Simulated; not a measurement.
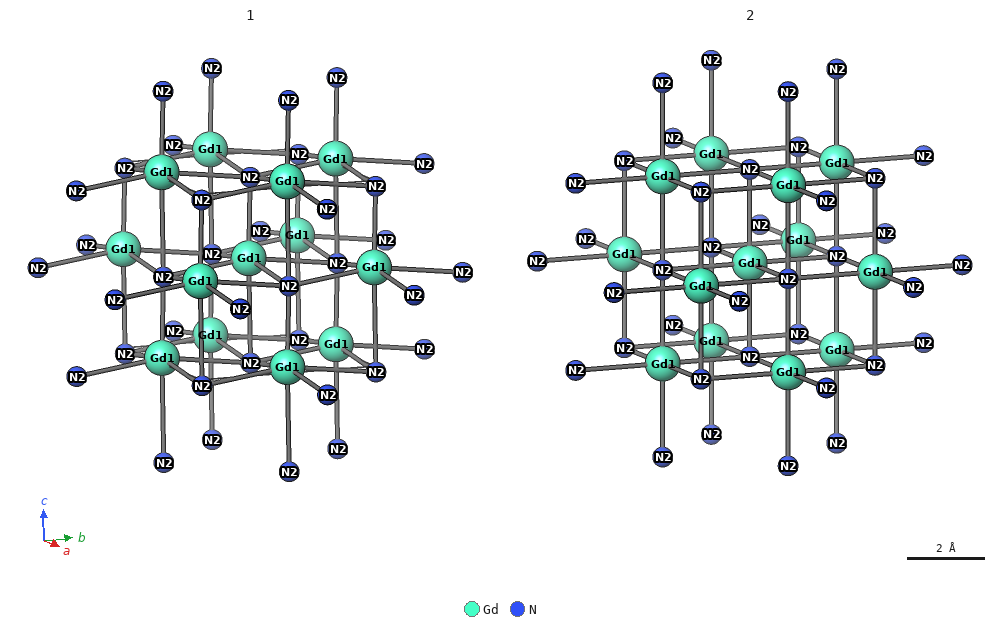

Two geometries of solid GdN (built on the rocksalt type): one is the relaxed structure, the other was perturbed away from it. A ball-and-stick model of the conventional cell (4 times the calculation's cell), seen slightly off an axis. Lengths and directions refer to the drawn axes.

Level of theory: DFT PBE+U, scalar-relativistic, plane waves, PAW. (plane-wave cutoff 420 eV; k-point mesh 10 × 10 × 10; occupations gaussian; smearing width 0.05 eV; U Gd 6.0 eV; collinear spin)

> Which one is perturbed?

Structure 1 is the perturbed one. The cell is strained by +0.1 % roughly along [2 1 −1], −0.2 % roughly along [2 −3 −1], −1.0 % along [1 0 2] (volume −1.1 %) and atoms are displaced by 0.17 Å relative to the cell: Gd1 0.17 Å roughly along [0 −1 3], N2 0.17 Å roughly along [0 1 −3]. No relaxation follows. It costs 96.6 meV per atom. Pressure: 0.0 GPa before, 6.9 GPa after. The principal stresses (compression positive) are 20.4 GPa along c, 0.5 GPa along [1 −3 0], −0.3 GPa along [3 1 0]. The largest forces, 1.7 eV/Å, act on Gd1 and N2; on N2 it points along +c. The forces point straight back along the displacements (cosine −0.98). The absolute magnetisation per cell goes from 7.29 to 7.25 μB (net moment 7.00 and 7.00 μB). Near-neighbour distances before and after: Gd–N 2.501 → 2.156 to 2.807 Å. The space group (tolerance 0.01 Å) goes from Fm-3m (No. 225) to P1 (No. 1).

Of two timed runs behind this (PBE+U single point; inputs of 2 atoms), the shorter needed 1.5 s of wall time and the longer 17 s, on 2 threads of AMD EPYC 9R45 (Zen 5). Launch command: `dft run input.yaml --threads 2 --pin off --max-ram 3072MiB --backend cpu --events-out ev --progress --plain --runs-dir out`. The hosts were shared, and the program was a development build.
